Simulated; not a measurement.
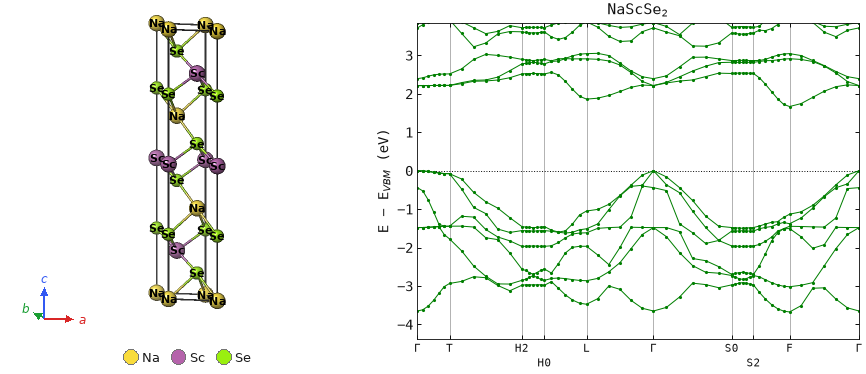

What does this figure show?

Band structure of NaScSe2, space group R-3m (No. 166), 4 atoms in the cell, a structure borrowed from another compound, beside the structure. Method: DFT with r2SCAN, PAW plane waves, no spin polarisation, 7×7×7 k mesh, 500 eV cutoff, Fermi-Dirac smearing of 0.037 eV. Energies are counted from the top of the valence band. The path runs straight from each named point to the next. The path has few k points, so lines between them are rough.

The material is gapped. The gap along this path is 1.67 eV and indirect, from the valence-band top at Γ to the conduction-band bottom at F; the smallest direct gap is 2.21 eV, at Γ. Two bands meet at the valence-band top at Γ: it is doubly degenerate (spin aside). The top valence band spans 1.6 eV and the lowest conduction band 0.9 eV. The direct gaps are 2.80 eV at F, 2.21 eV at Γ and 2.30 eV at T.

The structure was built from a prototype or by substitution, so it need not be a known phase. The atoms aren't at rest in this cell (largest force 0.6 eV/Å), so the relaxed material can differ. The cell is at −5 GPa in this functional.

Run time: the run behind this (4 atoms in its input) needed 48 s (wall time) on one thread (processor not recorded). The program was a development build.
